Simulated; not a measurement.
**Run report: Cd3HgTe4, geometry relaxation (part 2 of 2)**

Cd3HgTe4 (P-4m2, 8 atoms in the cell); DFT PBE, scalar-relativistic, plane waves, PAW, no spin polarisation; cutoff 420 eV, 8×8×4 k-mesh, Gaussian smearing of 0.01 eV. The structure was made by a generator, so it may or may not be a known phase.

Geometry of the input (Å; fractional positions):
```
4.7035  0.0000  0.0000
0.0000  4.7035  0.0000
0.0000  0.0000  13.1432
Cd 0.5000  0.5000  0.2505
Cd 0.0000  0.0000  0.5000
Cd 0.5000  0.5000  0.7495
Hg 0.0000  0.0000  0.0000
Te 0.5000  0.0000  0.3753
Te 0.0000  0.5000  0.6247
Te 0.5000  0.0000  0.8738
Te 0.0000  0.5000  0.1262
```

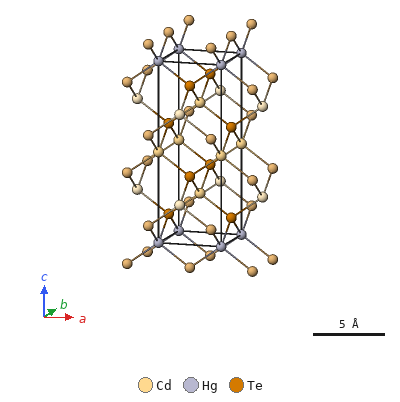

*The geometry at step 2 of the log (ball-and-stick view of the cell of the calculation, seen slightly off an axis; neighbours outside the cell are drawn fainter).*

The program's output, continued:
```
SCF iter   1: F=—  HF=-66499.747955 eV  |F-HF|=—  |Δ(HF+E_count)|=         —  Δρ=7.90e-5  dr2=1.61e-5  ethr=1.03e-8  ⟨swp⟩=3.5  Hψ=16381  notcnv=0
preconditioner: auto → Resta (q_TF=auto, 2.426 Å⁻¹)  ε∞=4.0  [insulator: Δε(μ)=0.182 eV  Ē_g=10.751 eV  σ=0.010 eV  W_gap=1.00  n_scr=74 (ndim 8)  ℏωp=18.5 eV  f_vac=0.205  D(μ)=0.00/eV (n_scr^D=0)  ε∞_Penn≈4.0]
SCF iter   2: F=—  HF=-66499.747820 eV  |F-HF|=—  |Δ(HF+E_count)|=   1.35e-4  Δρ=3.91e-5  dr2=2.59e-6  ethr=1.03e-8  ⟨swp⟩=2.0  Hψ=6435  notcnv=0
SCF iter   3: F=—  HF=-66499.747968 eV  |F-HF|=—  |Δ(HF+E_count)|=   1.48e-4  Δρ=1.15e-5  dr2=2.97e-7  ethr=1.80e-9  ⟨swp⟩=2.6  Hψ=6468  notcnv=0
SCF iter   4: F=—  HF=-66499.747968 eV  |F-HF|=—  |Δ(HF+E_count)|=   7.02e-8  Δρ=2.30e-6  dr2=2.36e-8  ethr=2.07e-10  ⟨swp⟩=2.0  Hψ=5425  notcnv=0
SCF iter   5: F=-66499.747968 eV  HF=-66499.747968 eV  |F-HF|=2.12e-9  |Δ(HF+E_count)|=   7.99e-9  Δρ=7.68e-7  dr2=1.95e-9  ethr=5.05e-12  ⟨swp⟩=8.8  Hψ=21184  notcnv=0
SCF 4 converged in 5 iterations: F = -66499.747968 eV  dr2 = 1.95e-9
relax step   4: F+E_penalty+E_count = -66499.74796831 eV  Δ(F+E_penalty+E_count) = -3.989e-5 eV  max|allowed force component| = 1.723e-3 eV/Å  Δτ_max = 0.0027 Å  P = +0.003 GPa  Ω = 290.958 Å³  energy of the carried Pulay correction = -4.033e-5 eV  (5 SCF iters, dr2 threshold 7.27e-9 eV, accepted)
Initial wavefunctions: pseudopotential atomic-orbital guess (no wavefunctions were taken with the density)
iter 1 solved again at ethr=1.53e-7 eV; its pass at ethr=3.10e-3 eV (dr2=2.20e-4 eV) is discarded
SCF iter   1: F=—  HF=-66499.747457 eV  |F-HF|=—  |Δ(HF+E_count)|=         —  Δρ=6.04e-5  dr2=2.80e-7  ethr=1.53e-7  ⟨swp⟩=4.7  Hψ=26683  notcnv=0
SCF iter   2: F=—  HF=-66499.747878 eV  |F-HF|=—  |Δ(HF+E_count)|=   4.21e-4  Δρ=3.06e-5  dr2=7.08e-8  ethr=1.94e-10  ⟨swp⟩=2.8  Hψ=7505  notcnv=0
SCF iter   3: F=—  HF=-66499.748026 eV  |F-HF|=—  |Δ(HF+E_count)|=   1.48e-4  Δρ=5.54e-7  dr2=3.59e-10  ethr=4.92e-11  ⟨swp⟩=2.0  Hψ=5535  notcnv=0
SCF iter   4: F=-66499.748026 eV  HF=-66499.748026 eV  |F-HF|=2.33e-10  |Δ(HF+E_count)|=   2.81e-8  Δρ=1.48e-7  dr2=7.84e-11  ethr=1.00e-12  ⟨swp⟩=7.8  Hψ=19333  notcnv=0
SCF 5 converged in 4 iterations: F = -66499.748026 eV  dr2 = 7.84e-11
relax step   5: F+E_penalty+E_count = -66499.74802577 eV  Δ(F+E_penalty+E_count) = -5.746e-5 eV  max|allowed force component| = 1.716e-3 eV/Å  Δτ_max = 0.0000 Å  P = +0.002 GPa  Ω = 290.958 Å³  stress off target by 3.39e-3 GPa  SCF on the basis re-selected at this cell (its energy is not comparable with the rows above)  (4 SCF iters)
basis re-selected at this cell: Δ(F+E_penalty+E_count) = -5.746e-5 eV, ΔP = -0.000 GPa vs the last step (what re-selecting the basis moved, of the pressure what is left beyond the Pulay correction that the steps carried, after the strain that the cell walked since its last selection, with what the two solves' SCF thresholds leave and, on support functions, any second-order correction that the steps lacked; it is no measure of the basis error at this ecutwfc). This SCF's stress stands 3.39e-3 GPa from its target on what of the cell is left free (relax.cell.stress_tol is 5.00e-2 GPa) and its largest allowed force component is 1.72e-3 eV/Å (relax.f_tol is 1.00e-2 eV/Å): within both
SCF converged after 4 iterations
Free energy (F): -66499.748026 eV
Harris-Foulkes:  -66499.748026 eV  (|F-HF|=2.33e-10)
Internal energy: -66499.748026 eV  (E = F + TS)
E sigma→0 (E₀):  -66499.748026 eV
Fermi energy:    6.911394 eV
--- Per-component energies (eV) ---
  E_band       = -3252.178725
  E_kinetic    = 2836.379450
  E_local      = -21655.222421  (includes V_loc(G=0)·N_el)
  E_nonlocal   = -1067.895629
  E_hartree    = 10779.178758
  E_xc         = -1245.211071
  E_vxc        = -1340.189516  (∫ρ·V_xc dr)
  E_paw        = -40844.825175  (= ΣΔE_a)
  E_vpaw       = -3583.609002  (= ΣTr[D̂ρ^β])
  E_aug_tail   = 0.000188  (compensation charges beyond the density's cutoff)
  E_ewald      = -15302.152126
  E_smearing   = -0.000000  (= −TS)
  E_closure    = 0.000000  (closes the sum)
  Σ components = -66499.748026   (vs F -66499.748026, Δ=0.00e0)
--- Forces (eV/Å), atoms counted from 1 ---
  atom   1  Cd     0.00000000     0.00000000     0.00107689
  atom   2  Cd     0.00000000     0.00000000    -0.00000000
  atom   3  Cd     0.00000000     0.00000000    -0.00107689
  atom   4  Hg     0.00000000     0.00000000    -0.00000000
  atom   5  Te    -0.00000000    -0.00000000    -0.00063620
  atom   6  Te    -0.00000000    -0.00000000     0.00063620
  atom   7  Te    -0.00000000    -0.00000000    -0.00171618
  atom   8  Te    -0.00000000    -0.00000000     0.00171618
  max |Σ_I F_I| component: 2.47e-16 eV/Å
--- Stress (GPa, compression-positive) ---
        0.003388       0.000000       0.000000
        0.000000       0.003388       0.000000
        0.000000       0.000000       0.000582
  P = ⅓ Tr σ = 0.0025 GPa (0.025 kbar)
--- Band table (eV; the first three rows and the last of 45) ---
  k-point 0: bands = ["-107.4892", "-95.2630", "-95.2558", "-95.2558", "-56.3256", "-56.3248", "-56.3248", "-56.3180", "-56.3180", "-56.3177", "-56.3177", "-56.3174", "-56.3174", "-55.9484", "-55.9463", "-55.9463", "-29.3000", "-29.2999", "-29.2999", "-29.2998", "-29.2821", "-29.2819", "-29.2751", "-29.2751", "-29.2702", "-29.2701", "-29.1800", "-29.1798", "-29.1797", "-29.1797", "-29.1794", "-29.1794", "-29.1740", "-29.1740", "-29.1737", "-29.1736", "-4.1875", "-3.9339", "-3.9012", "-3.6785", "-1.3447", "-1.3447", "-1.3080", "-1.2950", "-1.2950", "-1.2497", "-1.2497", "-1.2236", "-1.1807", "-1.1752", "-1.1428", "-1.1299", "-1.1292", "-1.1235", "-0.8746", "0.3143", "0.3143", "0.5137", "0.5217", "0.6417", "2.5112", "3.8977", "4.3023", "5.0734", "5.0734", "5.7521", "5.7521", "5.8614", "5.8614", "6.8105", "6.8201", "6.8201", "7.0023", "9.1204", "9.4313", "9.4966", "9.5745", "10.1171", "10.1682", "11.3936", "11.3936", "11.3949", "13.1073", "13.1073", "13.1252", "13.1252", "13.5710"]
  k-point 1: bands = ["-107.4892", "-95.2630", "-95.2558", "-95.2558", "-56.3256", "-56.3248", "-56.3248", "-56.3180", "-56.3180", "-56.3177", "-56.3177", "-56.3174", "-56.3174", "-55.9484", "-55.9463", "-55.9463", "-29.3000", "-29.2999", "-29.2999", "-29.2998", "-29.2821", "-29.2819", "-29.2751", "-29.2751", "-29.2701", "-29.2701", "-29.1800", "-29.1798", "-29.1797", "-29.1797", "-29.1794", "-29.1794", "-29.1740", "-29.1740", "-29.1737", "-29.1736", "-4.1735", "-4.0067", "-3.8244", "-3.6963", "-1.3446", "-1.3446", "-1.3144", "-1.2955", "-1.2955", "-1.2494", "-1.2494", "-1.2227", "-1.1831", "-1.1665", "-1.1428", "-1.1300", "-1.1235", "-1.1205", "-0.8841", "0.3143", "0.3143", "0.5081", "0.5177", "0.6417", "2.6169", "3.5175", "4.7524", "5.1227", "5.1227", "5.5064", "5.5064", "6.1390", "6.1390", "6.1747", "6.7307", "6.7307", "7.6440", "8.9580", "9.3265", "9.4835", "9.6241", "9.9858", "10.4133", "11.2024", "11.5318", "11.5318", "12.4602", "12.4602", "13.7748", "13.8354", "13.8354"]
  k-point 2: bands = ["-107.4892", "-95.2630", "-95.2558", "-95.2558", "-56.3256", "-56.3248", "-56.3248", "-56.3180", "-56.3180", "-56.3177", "-56.3177", "-56.3174", "-56.3174", "-55.9484", "-55.9463", "-55.9463", "-29.3000", "-29.2999", "-29.2999", "-29.2998", "-29.2821", "-29.2819", "-29.2751", "-29.2751", "-29.2702", "-29.2701", "-29.1800", "-29.1798", "-29.1797", "-29.1797", "-29.1794", "-29.1794", "-29.1740", "-29.1740", "-29.1737", "-29.1736", "-4.1528", "-4.0531", "-3.7485", "-3.7464", "-1.3444", "-1.3444", "-1.3199", "-1.2959", "-1.2959", "-1.2492", "-1.2492", "-1.2221", "-1.1839", "-1.1616", "-1.1428", "-1.1300", "-1.1235", "-1.1092", "-0.8947", "0.3143", "0.3143", "0.4996", "0.5169", "0.6417", "2.7895", "3.2125", "5.2386", "5.2386", "5.2534", "5.3071", "5.3071", "5.6289", "6.3848", "6.3848", "6.5601", "6.5601", "8.1801", "8.5790", "9.2910", "9.4383", "9.7429", "9.8611", "10.7679", "10.8373", "11.8980", "11.8980", "11.9246", "11.9246", "14.2122", "14.3338", "14.5482"]
  k-point 44: bands = ["-107.4892", "-95.2630", "-95.2558", "-95.2558", "-56.3256", "-56.3249", "-56.3249", "-56.3180", "-56.3180", "-56.3177", "-56.3177", "-56.3174", "-56.3174", "-55.9484", "-55.9463", "-55.9463", "-29.3004", "-29.2999", "-29.2994", "-29.2994", "-29.2821", "-29.2821", "-29.2754", "-29.2751", "-29.2697", "-29.2697", "-29.1799", "-29.1799", "-29.1796", "-29.1795", "-29.1793", "-29.1793", "-29.1738", "-29.1738", "-29.1737", "-29.1737", "-3.6862", "-3.6862", "-3.6733", "-3.6733", "-1.2474", "-1.2473", "-1.2437", "-1.2437", "-1.2273", "-1.2114", "-1.1942", "-1.1815", "-1.1420", "-1.1325", "-1.1260", "-1.0116", "-1.0116", "-0.6946", "-0.6946", "0.4649", "0.4757", "0.5828", "0.7762", "0.7762", "2.0408", "2.7567", "2.7624", "2.8182", "4.8380", "4.8397", "4.9166", "4.9166", "4.9276", "4.9347", "4.9490", "4.9490", "9.3311", "9.9636", "9.9730", "10.1085", "10.1237", "10.1237", "10.2742", "10.2742", "13.9673", "14.0107", "14.0107", "14.0812", "14.0812", "14.1050", "14.1219"]
--- Relaxed structure (4 steps of the walk, 4 accepted, 1 SCFs on fresh bases) ---
  F+E_penalty+E_count = -66499.74802577 eV   max|allowed force component| = 1.716e-3 eV/Å   (the final SCF, on the basis selected at the relaxed cell)
  cell:  # Å, volume = 290.9580 Å³
    - [4.687354233242623, 0.0, 2.7688768031818414e-33]
    - [0.0, 4.687354233242623, 0.0]
    - [7.737297105391371e-33, 0.0, 13.242643203339828]
  atoms:
    - { symbol: Cd, position: [0.5, 0.5, 0.2504794570165792] }
    - { symbol: Cd, position: [2.6791607416788325e-33, 0.0, 0.5] }
    - { symbol: Cd, position: [0.5, 0.5, 0.749520542983421] }
    - { symbol: Hg, position: [-5.168620907857301e-33, 0.0, 0.0] }
    - { symbol: Te, position: [0.5, 0.0, 0.37527748108022463] }
    - { symbol: Te, position: [1.6925897891609194e-33, 0.5, 0.6247225189197754] }
    - { symbol: Te, position: [0.5, 0.0, 0.8739644246206608] }
    - { symbol: Te, position: [-5.65998698537595e-33, 0.5, 0.12603557537933915] }
```

Trajectory as extended XYZ (Å, eV, eV/Å), 5 frames, from step=1 to step=5:
```
8
Lattice="4.7035 0.0000 0.0000 0.0000 4.7035 0.0000 0.0000 0.0000 13.1432" Properties=species:S:1:pos:R:3:forces:R:3 step=1 energy=-66499.74686 pressure_GPa=0.02
Cd    2.3517    2.3517    3.2928    0.0000   0.0000   0.0034
Cd    0.0000    0.0000    6.5716    0.0000   0.0000   0.0000
Cd    2.3517    2.3517    9.8505    0.0000   0.0000  -0.0034
Hg    0.0000    0.0000    0.0000    0.0000   0.0000   0.0000
Te    2.3517    0.0000    4.9326    0.0000   0.0000   0.0000
Te    0.0000    2.3517    8.2106    0.0000   0.0000   0.0000
Te    2.3517    0.0000   11.4845    0.0000   0.0000   0.0088
Te    0.0000    2.3517    1.6587    0.0000   0.0000  -0.0088
8
Lattice="4.6958 0.0000 0.0000 0.0000 4.6958 0.0000 0.0000 0.0000 13.2004" Properties=species:S:1:pos:R:3:forces:R:3 step=2 energy=-66499.74770 pressure_GPa=-0.01
Cd    2.3479    2.3479    3.3064    0.0000   0.0000  -0.0020
Cd    0.0000    0.0000    6.6002    0.0000   0.0000   0.0000
Cd    2.3479    2.3479    9.8940    0.0000   0.0000   0.0020
Hg    0.0000    0.0000    0.0000    0.0000   0.0000   0.0000
Te    2.3479    0.0000    4.9538    0.0000   0.0000  -0.0007
Te    0.0000    2.3479    8.2467    0.0000   0.0000   0.0007
Te    2.3479    0.0000   11.5377    0.0000   0.0000  -0.0090
Te    0.0000    2.3479    1.6627    0.0000   0.0000   0.0090
8
Lattice="4.6871 0.0000 0.0000 0.0000 4.6871 0.0000 0.0000 0.0000 13.2473" Properties=species:S:1:pos:R:3:forces:R:3 step=3 energy=-66499.74793 pressure_GPa=-0.01
Cd    2.3435    2.3435    3.3199    0.0000   0.0000  -0.0003
Cd    0.0000    0.0000    6.6236    0.0000   0.0000   0.0000
Cd    2.3435    2.3435    9.9274    0.0000   0.0000   0.0003
Hg    0.0000    0.0000    0.0000    0.0000   0.0000   0.0000
Te    2.3435    0.0000    4.9719    0.0000   0.0000   0.0019
Te    0.0000    2.3435    8.2754    0.0000   0.0000  -0.0019
Te    2.3435    0.0000   11.5749    0.0000   0.0000   0.0108
Te    0.0000    2.3435    1.6723    0.0000   0.0000  -0.0108
8
Lattice="4.6874 0.0000 0.0000 0.0000 4.6874 0.0000 0.0000 0.0000 13.2426" Properties=species:S:1:pos:R:3:forces:R:3 step=4 energy=-66499.74797 pressure_GPa=0.00
Cd    2.3437    2.3437    3.3170    0.0000   0.0000   0.0011
Cd    0.0000    0.0000    6.6213    0.0000   0.0000   0.0000
Cd    2.3437    2.3437    9.9256    0.0000   0.0000  -0.0011
Hg    0.0000    0.0000    0.0000    0.0000   0.0000   0.0000
Te    2.3437    0.0000    4.9697    0.0000   0.0000  -0.0006
Te    0.0000    2.3437    8.2730    0.0000   0.0000   0.0006
Te    2.3437    0.0000   11.5736    0.0000   0.0000  -0.0017
Te    0.0000    2.3437    1.6690    0.0000   0.0000   0.0017
8
Lattice="4.6874 0.0000 0.0000 0.0000 4.6874 0.0000 0.0000 0.0000 13.2426" Properties=species:S:1:pos:R:3:forces:R:3 step=5 energy=-66499.74803 pressure_GPa=0.00
Cd    2.3437    2.3437    3.3170    0.0000   0.0000   0.0011
Cd    0.0000    0.0000    6.6213    0.0000   0.0000   0.0000
Cd    2.3437    2.3437    9.9256    0.0000   0.0000  -0.0011
Hg    0.0000    0.0000    0.0000    0.0000   0.0000   0.0000
Te    2.3437    0.0000    4.9697    0.0000   0.0000  -0.0006
Te    0.0000    2.3437    8.2730    0.0000   0.0000   0.0006
Te    2.3437    0.0000   11.5736    0.0000   0.0000  -0.0017
Te    0.0000    2.3437    1.6690    0.0000   0.0000   0.0017
```

Summary:

| quantity | value |
| --- | --- |
| outcome | converged |
| space group (tolerance 0.01 Å) | P-4m2 (115) |
| electrons treated | 144 |
| free energy | −66499.7480 eV |
| Fermi energy | 6.911 eV |
| gap on the k-point mesh | 0.18 eV |
| pressure | 0.00 GPa |
| final volume | 290.96 Å³ |
| largest force (length of the vector) at the end | 0.002 eV/Å |
| final cell | a = 4.687 Å, b = 4.687 Å, c = 13.243 Å, α = 90.00°, β = 90.00°, γ = 90.00° |
| hardware | 1 thread of Arm Neoverse V2, 24 GiB of memory available, shared host |
| wall time | 8 min |
| peak memory | 1 GiB |

Notes:

Spin–orbit coupling is left out, which matters for Hg.
